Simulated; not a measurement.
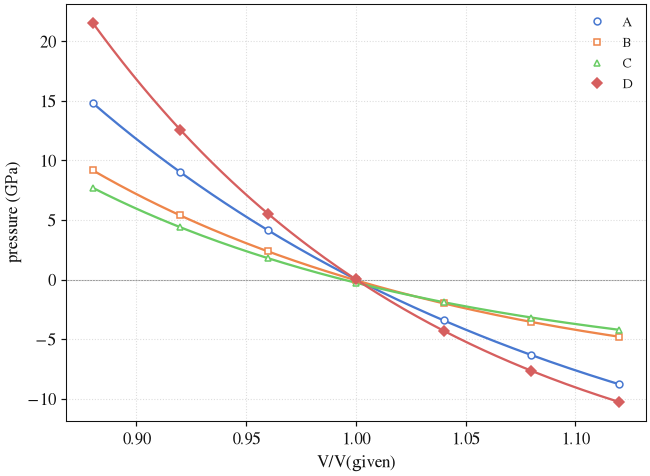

The plot gives the computed pressure against V/V(given), with one curve for each element, for Bi, Cu, Hf and Sb (all in space group Im-3m (No. 229)). The labels are replaced by letters.

Calculation: plane-wave DFT, scalar-relativistic PAW made under PBE with cores redone for the functional, no dispersion; the given relaxed cell is scaled uniformly, energy at zero smearing counts from the unscaled cell, pressure at the given Fermi-Dirac smearing is positive in compression. Level: RPBE, no spin polarisation.

```json
{"setting": "wave cutoff", "value": "420 eV"}
{"setting": "smearing width", "value": "0.1 eV"}
```

Question: Which letter stands for which compound?

Answer: A: Hf; B: Sb; C: Bi; D: Cu.

Timing: 28 timed runs behind this (RPBE equation of state) needed 0.92 to 2 s of wall time each (median 1.2 s), on 2 threads of Arm Neoverse V1 (where recorded). Some hosts were shared, and the program was a development build.
